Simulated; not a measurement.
**Single-point calculation of LaP**

The run: single-point calculation of LaP (slab, 8 atoms in the cell). Method and program: DFT, r2SCAN, plane waves, PAW, spin-polarised.

Some settings of this run were made unusual or wrong on purpose. Figures and captions count atoms from 1; the log counts them from 0 in places.

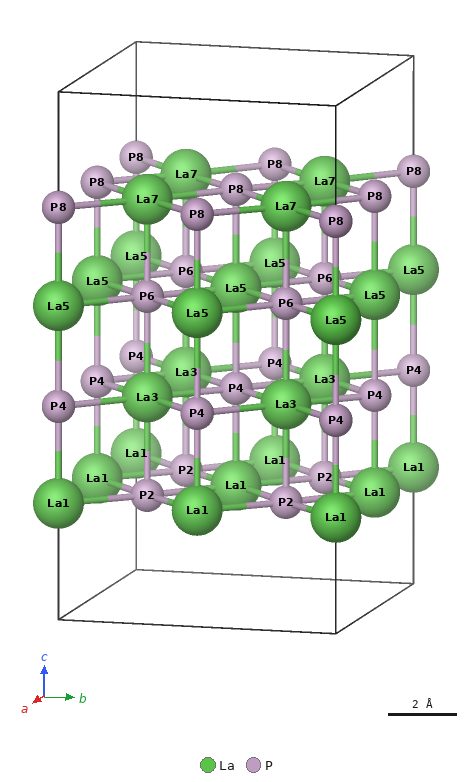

Fig. 1: The structure as given in the input (ball-and-stick view of the 2 × 2 repeat of the cell, with the vacuum cut short, seen slightly off an axis; atoms are numbered from 1 in the order of the input).

## The input
```yaml
crystal:
  lattice:
    - [4.2931675104, 0.0, 0.0]
    - [0.0, 4.2931675104, 0.0]
    - [0.0, 0.0, 24.1071835782]
  atoms:
    - { symbol: La, position: [0.0, 0.0, 0.3145558019] }
    - { symbol: P, position: [0.5, 0.5, 0.313377619] }
    - { symbol: La, position: [0.5, 0.5, 0.4369191839] }
    - { symbol: P, position: [0.0, 0.0, 0.4365368955] }
    - { symbol: La, position: [0.0, 0.0, 0.5630809215] }
    - { symbol: P, position: [0.5, 0.5, 0.5634629903] }
    - { symbol: La, position: [0.5, 0.5, 0.6854431504] }
    - { symbol: P, position: [0.0, 0.0, 0.6866234374] }
basis:
  ecutwfc: 500
kpoints:
  mp_grid: { grid: [8, 8, 1] }
hamiltonian:
  xc: r2scan
scf:
  occupations: { method: gaussian, width: 0.05 }
  max_iter: 60
output:
  forces: true
  eigenvalues: true
efield:
  axis: 3
  dipole_correction: true
  ramp_width: 0.04
magnetization:
  spin_polarized: true
  initial_magnetization: 1
```

Machine: 2 threads of Arm Neoverse V2, 24 GiB of memory available, shared host.

Command:
```bash
dft run input.yaml --threads 2 --pin off --max-ram 5632MiB --backend cpu --events-out ev --progress --plain --runs-dir out
```

## Output
```
Warning: where an SCF of this run starts from atoms to list the orders of its open shells, La (sites 0, 2, 4, 6, from 0) starts with 0.13 μB on its 4f shell, in the place of the 0.12 μB that the deck gives it: an open f shell starts with all that it can hold by Hund's first rule. To start from spheres of the given moment, type scf.initial_density.shell_occupations: []
Engine: dft, aarch64-unknown-linux-gnu
Pseudopotentials: kind: paw
Pseudopotential: La, paw, valence charge 11, recommended cutoff 500 eV (meta_gga), La.paw
Pseudopotential: P, paw, valence charge 5, recommended cutoff 500 eV (meta_gga), P.paw
Functional definition: r2SCAN
  parameter k0 = 0.174
  parameter k1 = 0.065
  parameter a1 = 4.9479
  exchange = r2scan_x(k0 = k0, k1 = k1, a1 = a1)
  correlation = r2scan_c
Crystal: 8 atoms, lattice volume = 444.326 Å³
Basis set: ecut = 500 eV, 11263 PW (Γ), exchange–correlation on 128×128×720 points (64 copies of the dense FFT grid, shifted against one another)
Bands: 41, of which v1, the nominal top of the filled ones, is band 32 counted from 1 (31 counted from 0)
Symmetry: 8 space group operations
k-points: 15 of 64
Non-local potential: La, projectors of the file, l = 0: 3, l = 1: 2, l = 2: 2, l = 3: 3
Non-local potential: P, projectors of the file, l = 0: 2, l = 1: 2, l = 2: 2
PAW form: soft (Blöchl's): semilocal exchange-correlation on the pseudo side does not see the compensation charge
PAW frozen core: La, regenerated for the run's functional (the file was generated under x = pbe(κ = 0.804, μ = 0.2195149727645171), c = pbe(β = 0.06672455060314922))
PAW frozen core: P, regenerated for the run's functional (the file was generated under x = pbe(κ = 0.804, μ = 0.2195149727645171), c = pbe(β = 0.06672455060314922))
PAW one-centre angular grid: La, 974 points (default); XC on 160 Gauss nodes
PAW one-centre angular grid: P, 302 points (default); XC on 160 Gauss nodes
Initial density: superposition of atomic densities (neutral atoms: chi_scale 0, normalization atom)
Starting moments: Σ|m| = 1 μB on 8 of 8 sites
Initial wavefunctions: pseudopotential atomic-orbital guess
Functional: x = r2scan, c = r2scan; τ floored in thin density (d = 2e-4 eV/Å³)
SCF iter   1: F=—  HF=-28098.694893 eV  |F-HF|=—  |Δ(HF+E_count)|=         —  Δρ=1.44e-2 (↑1.44e-2 ↓9.58e-3)  dr2=1.13e1  dr2_τ=1.77e-2  dr2_m=6.16e-2  M=1.000 μB ∫|m|=1.000 μB  β_m=1.00  ethr=3.10e-3  p=-0.000 e·Å  D=-3.02e-12 V/Å  ΔV_dip=0.00 eV  dr2_dipole=7.81e-8  V_vac-E_F(+/−)=6.23/6.23 eV  ⟨swp⟩=10.6  Hψ=7268  notcnv=0
Mixer restart at iter 1: flushing history
efield: sawtooth ramp at fractional position 0.9800 (placed from the atoms, in the widest stretch of the axis that holds none; the zero of the levels goes with the place), width 0.0400; the density the first Hamiltonian is built on has a dipole p = -0.000 e·Å; the dipole correction subtracts the counter field D = -3.02e-12 V/Å, which shifts the + side's vacuum level by +0.00 eV against the − side's; the planar-averaged density in the ramp window peaks in size at 4.1e-9 e/Å³
preconditioner: auto → LDOS  [metal: Δε(μ)=0.027 eV  Ē_g=5.869 eV  σ=0.050 eV  W_gap=0.29  n_scr=58 (ndim 8)  ℏωp=10.0 eV  f_vac=0.415  D(μ)=5.75/eV (n_scr^D=22)]
spin=Collinear: LDOS preconditioning applied to the charge; magnetization (m = ρ↑ − ρ↓) channel mixes plain (no charge-response kernel on spin).
SCF iter   2: F=—  HF=-28103.488623 eV  |F-HF|=—  |Δ(HF+E_count)|=         —  Δρ=8.39e-3 (↑7.54e-3 ↓8.39e-3)  dr2=4.20e0  dr2_τ=5.95e-3  dr2_m=1.45e-2  M=0.044 μB ∫|m|=0.260 μB  β_m=0.31  ethr=3.10e-3  p=0.000 e·Å  D=1.43e-6 V/Å  ΔV_dip=-0.00 eV  dr2_dipole=1.49e-7  V_vac-E_F(+/−)=5.60/5.60 eV  ⟨swp⟩=4.5  Hψ=2573  notcnv=0  defer=124
Mixer restart at iter 2: flushing history
SCF iter   3: F=—  HF=-28106.143600 eV  |F-HF|=—  |Δ(HF+E_count)|=    2.65e0  Δρ=5.57e-3 (↑5.11e-3 ↓5.57e-3)  dr2=8.01e-1  dr2_τ=3.62e-3  dr2_m=7.77e-3  M=0.039 μB ∫|m|=0.194 μB  β_m=0.32  ethr=3.10e-3  p=-0.000 e·Å  D=-3.56e-6 V/Å  ΔV_dip=0.00 eV  dr2_dipole=1.84e-8  V_vac-E_F(+/−)=4.55/4.55 eV  ⟨swp⟩=5.9  Hψ=2219  notcnv=0  defer=123  κ⁻¹=1.0e0(r=1)
SCF iter   4: F=—  HF=-28107.855755 eV  |F-HF|=—  |Δ(HF+E_count)|=    1.71e0  Δρ=3.57e-3 (↑3.57e-3 ↓3.54e-3)  dr2=2.24e-1  dr2_τ=1.16e-3  dr2_m=3.07e-3  M=0.028 μB ∫|m|=0.143 μB  β_m=0.32  ethr=1.25e-3  p=-0.000 e·Å  D=-1.32e-5 V/Å  ΔV_dip=0.00 eV  dr2_dipole=2.89e-8  V_vac-E_F(+/−)=4.00/4.00 eV  ⟨swp⟩=5.4  Hψ=2454  notcnv=0  defer=119  κ⁻¹=3.9e-2(r=2)
SCF iter   5: F=—  HF=-28108.292433 eV  |F-HF|=—  |Δ(HF+E_count)|=         —  Δρ=1.91e-3 (↑1.91e-3 ↓1.88e-3)  dr2=5.66e-2  dr2_τ=2.43e-4  dr2_m=1.03e-3  M=0.011 μB ∫|m|=0.082 μB  β_m=0.32  ethr=3.50e-4  p=-0.000 e·Å  D=-5.74e-5 V/Å  ΔV_dip=0.00 eV  dr2_dipole=1.13e-7  V_vac-E_F(+/−)=3.89/3.89 eV  ⟨swp⟩=5.5  Hψ=2313  notcnv=0  defer=120  κ⁻¹=3.9e-2(r=2)
SCF iter   6: F=—  HF=-28108.380341 eV  |F-HF|=—  |Δ(HF+E_count)|=   8.79e-2  Δρ=1.21e-3 (↑1.21e-3 ↓1.16e-3)  dr2=2.20e-2  dr2_τ=1.01e-4  dr2_m=4.32e-4  M=0.003 μB ∫|m|=0.060 μB  β_m=0.54  ethr=8.85e-5  p=-0.000 e·Å  D=-2.73e-5 V/Å  ΔV_dip=0.00 eV  dr2_dipole=1.97e-8  V_vac-E_F(+/−)=3.81/3.80 eV  ⟨swp⟩=2.5  Hψ=1517  notcnv=0  defer=119  κ⁻¹=2.8e-3(r=3)
SCF iter   7: F=—  HF=-28108.416865 eV  |F-HF|=—  |Δ(HF+E_count)|=   3.65e-2  Δρ=2.65e-4 (↑2.65e-4 ↓2.61e-4)  dr2=8.92e-4  dr2_τ=9.12e-6  dr2_m=2.47e-5  M=-0.000 μB ∫|m|=0.020 μB  β_m=0.30  ethr=3.44e-5  p=-0.000 e·Å  D=-1.42e-6 V/Å  ΔV_dip=0.00 eV  dr2_dipole=8.70e-11  V_vac-E_F(+/−)=3.73/3.73 eV  ⟨swp⟩=4.6  Hψ=2446  notcnv=0  defer=118  κ⁻¹=9.2e-5(r=4)
SCF iter   8: F=—  HF=-28108.418476 eV  |F-HF|=—  |Δ(HF+E_count)|=   1.61e-3  Δρ=1.11e-4 (↑1.11e-4 ↓1.03e-4)  dr2=2.11e-4  dr2_τ=2.07e-6  dr2_m=4.80e-6  M=-0.000 μB ∫|m|=0.010 μB  β_m=0.30  ethr=1.39e-6  p=-0.000 e·Å  D=-5.17e-6 V/Å  ΔV_dip=0.00 eV  dr2_dipole=3.66e-11  V_vac-E_F(+/−)=3.74/3.74 eV  ⟨swp⟩=2.1  Hψ=2097  notcnv=0  defer=118  κ⁻¹=4.2e-5(r=5)
SCF iter   9: F=—  HF=-28108.418940 eV  |F-HF|=—  |Δ(HF+E_count)|=   4.65e-4  Δρ=4.84e-5 (↑4.83e-5 ↓4.84e-5)  dr2=2.54e-5  dr2_τ=2.88e-7  dr2_m=1.19e-6  M=-0.000 μB ∫|m|=0.005 μB  β_m=1.00  ethr=3.30e-7  p=-0.000 e·Å  D=-6.77e-6 V/Å  ΔV_dip=0.00 eV  dr2_dipole=5.09e-12  V_vac-E_F(+/−)=3.75/3.75 eV  ⟨swp⟩=2.7  Hψ=2222  notcnv=0  defer=118  κ⁻¹=7.8e-6(r=6)
SCF iter  10: F=—  HF=-28108.418999 eV  |F-HF|=—  |Δ(HF+E_count)|=   5.82e-5  Δρ=2.12e-5 (↑2.12e-5 ↓1.95e-5)  dr2=5.60e-6  dr2_τ=4.22e-8  dr2_m=1.16e-7  M=-0.000 μB ∫|m|=0.001 μB  β_m=0.30  ethr=3.97e-8  p=-0.000 e·Å  D=-6.56e-6 V/Å  ΔV_dip=0.00 eV  dr2_dipole=4.10e-11  V_vac-E_F(+/−)=3.75/3.75 eV  ⟨swp⟩=2.2  Hψ=2177  notcnv=0  defer=118  κ⁻¹=1.1e-6(r=7)
SCF iter  11: F=—  HF=-28108.419017 eV  |F-HF|=—  |Δ(HF+E_count)|=   1.82e-5  Δρ=8.61e-6 (↑7.59e-6 ↓8.61e-6)  dr2=6.30e-7  dr2_τ=6.91e-9  dr2_m=5.04e-8  M=-0.000 μB ∫|m|=0.001 μB  β_m=0.30  ethr=8.74e-9  p=-0.000 e·Å  D=-6.67e-6 V/Å  ΔV_dip=0.00 eV  dr2_dipole=2.07e-11  V_vac-E_F(+/−)=3.75/3.75 eV  ⟨swp⟩=3.0  Hψ=2516  notcnv=0  defer=118  κ⁻¹=1.8e-7(r=8)
SCF iter  12: F=—  HF=-28108.419018 eV  |F-HF|=—  |Δ(HF+E_count)|=   1.69e-6  Δρ=4.21e-6 (↑3.40e-6 ↓4.21e-6)  dr2=1.60e-7  dr2_τ=1.28e-9  dr2_m=3.69e-8  M=-0.000 μB ∫|m|=0.001 μB  β_m=0.30  ethr=9.85e-10  p=-0.000 e·Å  D=-7.27e-6 V/Å  ΔV_dip=0.00 eV  dr2_dipole=2.61e-13  V_vac-E_F(+/−)=3.75/3.75 eV  ⟨swp⟩=2.1  Hψ=2030  notcnv=0  defer=118  κ⁻¹=4.9e-7(r=8)
SCF iter  13: F=—  HF=-28108.419018 eV  |F-HF|=—  |Δ(HF+E_count)|=   3.26e-9  Δρ=2.63e-6 (↑2.50e-6 ↓2.63e-6)  dr2=1.67e-8  dr2_τ=5.49e-10  dr2_m=2.26e-8  M=0.000 μB ∫|m|=0.001 μB  β_m=0.37  ethr=2.50e-10  p=-0.000 e·Å  D=-7.27e-6 V/Å  ΔV_dip=0.00 eV  dr2_dipole=1.14e-13  V_vac-E_F(+/−)=3.75/3.75 eV  ⟨swp⟩=2.4  Hψ=2020  notcnv=0  defer=118  κ⁻¹=1.0e-6(r=8)
SCF iter  14: F=—  HF=-28108.419018 eV  |F-HF|=—  |Δ(HF+E_count)|=   1.13e-7  Δρ=1.29e-6 (↑1.29e-6 ↓1.20e-6)  dr2=1.94e-9  dr2_τ=9.50e-11  dr2_m=5.79e-9  M=0.000 μB ∫|m|=0.000 μB  β_m=0.30  ethr=2.61e-11  p=-0.000 e·Å  D=-7.30e-6 V/Å  ΔV_dip=0.00 eV  dr2_dipole=6.02e-16  V_vac-E_F(+/−)=3.75/3.75 eV  ⟨swp⟩=3.0  Hψ=2340  notcnv=0  defer=118  κ⁻¹=1.2e-7(r=8)
SCF iter  15: F=—  HF=-28108.419019 eV  |F-HF|=—  |Δ(HF+E_count)|=   3.49e-8  Δρ=5.50e-7 (↑5.50e-7 ↓5.39e-7)  dr2=3.58e-10  dr2_τ=1.03e-11  dr2_m=1.14e-9  M=0.000 μB ∫|m|=0.000 μB  β_m=0.30  ethr=3.02e-12  p=-0.000 e·Å  D=-7.29e-6 V/Å  ΔV_dip=0.00 eV  dr2_dipole=2.72e-15  V_vac-E_F(+/−)=3.75/3.75 eV  ⟨swp⟩=3.2  Hψ=2683  notcnv=0  defer=118  κ⁻¹=8.2e-7(r=8)
SCF iter  16: F=—  HF=-28108.419019 eV  |F-HF|=—  |Δ(HF+E_count)|=  5.35e-10  Δρ=3.04e-7 (↑3.04e-7 ↓2.99e-7)  dr2=6.37e-11  dr2_τ=3.26e-12  dr2_m=3.51e-10  M=0.000 μB ∫|m|=0.000 μB  β_m=0.30  ethr=1.00e-12  p=-0.000 e·Å  D=-7.30e-6 V/Å  ΔV_dip=0.00 eV  dr2_dipole=3.87e-15  V_vac-E_F(+/−)=3.75/3.75 eV  ⟨swp⟩=3.0  Hψ=2488  notcnv=0  defer=118  κ⁻¹=9.9e-7(r=8)
SCF iter  17: F=—  HF=-28108.419019 eV  |F-HF|=—  |Δ(HF+E_count)|=  6.91e-11  Δρ=1.51e-7 (↑1.51e-7 ↓1.50e-7)  dr2=2.68e-11  dr2_τ=7.64e-13  dr2_m=8.74e-11  M=-0.000 μB ∫|m|=0.000 μB  β_m=0.30  ethr=1.00e-12  p=-0.000 e·Å  D=-7.29e-6 V/Å  ΔV_dip=0.00 eV  dr2_dipole=8.09e-18  V_vac-E_F(+/−)=3.75/3.75 eV  ⟨swp⟩=34.8  Hψ=12002  notcnv=0  κ⁻¹=1.9e-6(r=8)
SCF iter  18: F=-28108.419019 eV  HF=-28108.419019 eV  |F-HF|=2.18e-11  |Δ(HF+E_count)|=  4.00e-10  Δρ=4.97e-8 (↑4.97e-8 ↓4.34e-8)  dr2=4.86e-12  dr2_τ=1.14e-13  dr2_m=7.51e-12  M=-0.000 μB ∫|m|=0.000 μB  ethr=1.00e-12  p=-0.000 e·Å  D=-7.30e-6 V/Å  ΔV_dip=0.00 eV  dr2_dipole=1.13e-16  V_vac-E_F(+/−)=3.75/3.75 eV  ⟨swp⟩=3.2  Hψ=2117  notcnv=0
SCF 1 converged in 18 iterations: F = -28108.419019 eV  dr2 = 4.86e-12
  greatest PAW one-centre occupation: 0.967 electrons in one spin orbital (limit 2), on the La atom at site 4 (counted from 0), in its partial waves of l = 0
```

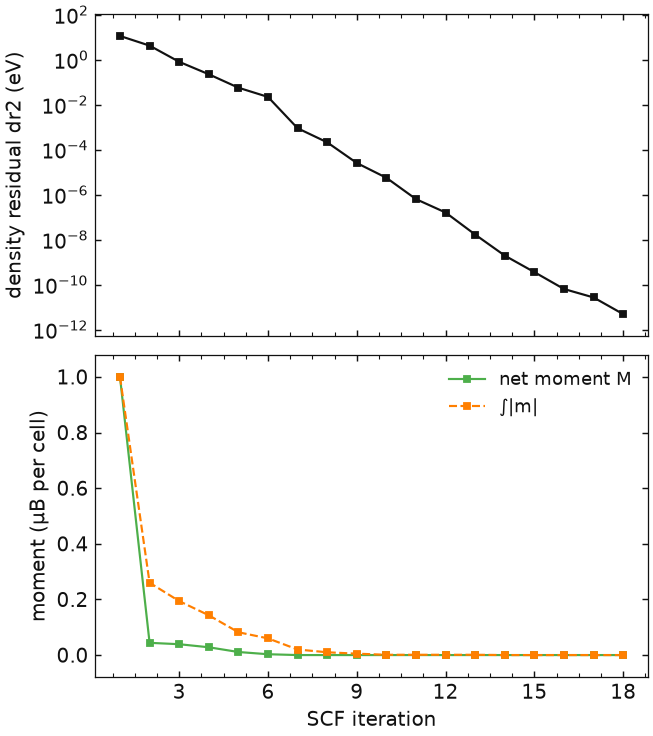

Fig. 2: Convergence of the self-consistent field: density residual dr2 and magnetic moment against the SCF iteration. The residual falls at every step. The net moment goes from 1.0 to 0.0 μB per cell, and ∫|m| falls to zero.

```
WARN: the starting moments were not kept: the SCF closed with an absolute magnetisation of 1.2e-5 μB, where they sum to 1 μB in size (8 sites). That is at most 0.1 of that sum. Measured as dr2_m measures the in/out step, that magnetisation stands 3.7e-12 eV from none, at or under the dr2_threshold of 1.0e-7 eV: it is no larger than a step whose dr2_m would equal this threshold. The system may hold no moment; this SCF shows only that its start led to no more than that. To try another start: raise the starting moments (crystal.atoms[].spin, magnetization.per_species, magnetization.initial_magnetization, or on a non-collinear deck that types none of these the spinor_matrix: blocks that start its atoms; where the total moment is fixed, keep their sum and leave initial_magnetization as it is; typed ones take the place of any that the run laid by itself, positive ones on a crystal's lanthanoids without a Hubbard term where scf.initial_density.shell_occupations: [] is typed) or, if the notice of its spin-set hold's release reads "site moments contracting" or "site moments show no strong build", lengthen the hold (scf.mixing.spin_hold: { on: { confirm: 4 } }). Each may lead to a state that holds a moment. A second SCF, from the converged charge density, with the starting moments and any scf.initial_density.shell_occupations laid on it anew, would have followed, and was not run: the deck does not ask for one (magnetization.retry_lost_moments is false, the default). To let it run, set magnetization.retry_lost_moments: true and run the deck again, where that key's refused combinations let it; where memory then withholds it, that run's warning says so.
this state was not tested for a lower state beside it, because the mixer in use, unlike msr1, does not test its closes by its own steps (another_mixer; see scf.mixing.algorithm and scf.lower_state_search)
SCF converged after 18 iterations
Magnetization: -0.0000 μB (32.0000 up, 32.0000 down)
Absolute magnetization: 0.0000 μB (∫|ρ↑−ρ↓|, with the PAW one-centre terms)
Spin contamination: 0.0000 ħ² per cell (⟨S²⟩ above its minimum at these occupations)
Per-site moments (μB) at R_I (Å): [(4.920199221317176e-7, 1.2130060042999793), (-1.8042356827355559e-6, 1.228523663640244), (3.219635603783967e-7, 1.228523663640244), (-6.88174111797393e-7, 1.2130060042999793), (3.251540921585485e-7, 1.2285331205870225), (-6.858258979894859e-7, 1.212996721376932), (4.913946568047919e-7, 1.212996721376932), (-1.8062689179598528e-6, 1.2285331205870225)]
Free energy (F): -28108.419019 eV
Harris-Foulkes:  -28108.419019 eV  (|F-HF|=2.18e-11)
Internal energy: -28108.418821 eV  (E = F + TS)
E sigma→0 (E₀):  -28108.418920 eV
Entropy (-TS):   -0.000197 eV (-0.025 meV/atom)
Fermi energy:    2.642800 eV
Dipole field:    D = -0.000007 V/Å  (p = -0.000018 e·Å, saw-weighted, corrected)
Work function:   Φ+ = 3.7461 eV   Φ− = 3.7460 eV
Levels:          The Fermi level and band energies are counted from a zero that moves with the ramp; work functions are not
--- Per-component energies (eV) ---
  E_band       = -599.432551
  E_kinetic    = 1039.587651
  E_local      = -22894.130065  (includes V_loc(G=0)·N_el)
  E_nonlocal   = 510.890752
  E_hartree    = 10942.170909
  E_xc         = -761.535898
  E_vxc        = -899.370076  (∫ρ·V_xc dr)
  E_paw        = -24054.924573  (= ΣΔE_a)
  E_vpaw       = -284.457515  (= ΣTr[D̂ρ^β])
  E_aug_tail   = 0.000002  (compensation charges beyond the density's cutoff)
  E_vtau       = 43.704847  (kinetic-family band-sum trace: ∫τ·v_τ [+ j·A + Jᵃ·Aᵃ] dr)
  E_efield     = 0.000000  (sawtooth field / dipole correction)
  E_vefield    = -0.000000  (∫n·V_field dr)
  E_ewald      = 7109.611719
  E_core_change = -0.089319  (= ΣΔE_core)
  E_smearing   = -0.000197  (= −TS)
  E_closure    = 0.000000  (closes the sum)
  Σ components = -28108.419019   (vs F -28108.419019, Δ=0.00e0)
--- Forces (eV/Å), atoms counted from 1 ---
  atom   1  La    -0.00000000     0.00000000    -0.01053328
  atom   2  P     -0.00000000     0.00000000     0.01381864
  atom   3  La     0.00000000     0.00000000    -0.00205325
  atom   4  P      0.00000000     0.00000000    -0.00790493
  atom   5  La    -0.00000000     0.00000000     0.00205925
  atom   6  P     -0.00000000     0.00000000     0.00785674
  atom   7  La     0.00000000     0.00000000     0.01077279
  atom   8  P     -0.00000000     0.00000000    -0.01401580
  max |Σ_I F_I| component: 1.60e-7 eV/Å
--- Band table (eV; the first three rows and the last of 30) ---
  k-point 0 ↑: bands = ["-30.7402", "-30.7400", "-30.4232", "-30.3932", "-14.2254", "-14.2240", "-13.8851", "-13.8851", "-13.8810", "-13.8810", "-13.8727", "-13.6681", "-13.6681", "-13.6445", "-13.5807", "-13.5807", "-6.9323", "-6.6701", "-6.4649", "-6.3793", "0.7205", "0.8665", "1.6260", "1.8973", "2.1604", "2.1604", "2.1931", "2.1931", "2.4877", "2.4877", "2.5697", "2.5697", "2.7052", "3.0757", "3.6817", "4.2389", "4.7555", "4.7812", "4.7812", "5.0956", "5.2785"]
  k-point 1 ↑: bands = ["-30.7378", "-30.7377", "-30.4199", "-30.3921", "-14.2278", "-14.2200", "-13.9810", "-13.9460", "-13.8766", "-13.8732", "-13.8343", "-13.7392", "-13.6599", "-13.6217", "-13.6144", "-13.5785", "-6.8011", "-6.5589", "-6.3436", "-6.2637", "0.6502", "0.7891", "1.5573", "1.5965", "1.7541", "1.8082", "1.8703", "1.8867", "2.0196", "2.0281", "2.1682", "2.2130", "3.2612", "3.5469", "4.0384", "4.5164", "4.6755", "4.8317", "4.8462", "5.1547", "5.3171"]
  k-point 2 ↑: bands = ["-30.7321", "-30.7320", "-30.4114", "-30.3901", "-14.2450", "-14.2158", "-14.1194", "-14.0815", "-13.8699", "-13.8559", "-13.8542", "-13.8407", "-13.6739", "-13.6384", "-13.6090", "-13.5748", "-6.4722", "-6.2859", "-6.0378", "-5.9747", "0.3339", "0.4158", "0.9073", "1.0017", "1.2019", "1.2155", "1.3161", "1.3177", "1.5484", "1.5884", "1.5995", "1.7633", "4.1209", "4.3255", "4.5472", "4.7633", "4.9658", "4.9927", "5.0693", "5.2740", "5.3178"]
  k-point 14 ↓: bands = ["-30.7100", "-30.7099", "-30.3787", "-30.3787", "-14.1413", "-14.1413", "-14.1279", "-14.1279", "-14.1152", "-14.1152", "-13.9053", "-13.9053", "-13.7796", "-13.7796", "-13.7446", "-13.7446", "-6.6163", "-6.6163", "-6.2383", "-6.2383", "1.1386", "1.1386", "1.3936", "1.3936", "1.4640", "1.4640", "1.7860", "1.7860", "2.1613", "2.1613", "2.2087", "2.2087", "3.1709", "3.1709", "4.2708", "4.2708", "5.1795", "5.1795", "5.4292", "5.4292", "5.5029"]
```

## What the run reported

| quantity | value |
| --- | --- |
| outcome | converged |
| electrons treated | 64 |
| free energy | −28108.4190 eV |
| Fermi energy | 2.643 eV |
| gap on the k-point mesh | 0.14 eV |
| net moment of the cell | 0.00 μB |
| integrated absolute moment | 0.00 μB |
| largest force (length of the vector) | 0.014 eV/Å |
| wall time | 1.8 min (CPU time 3.5 min) |
| peak memory | 1.5 GiB |

## Remarks

This input holds a deliberate fault: a spin that needn't suit the system (`magnetization`). It hardly changed the energy here: the run converged to that of the sound run within 1 meV per atom. The program warns: starting moments were lost or changed; no lower state was ruled out.
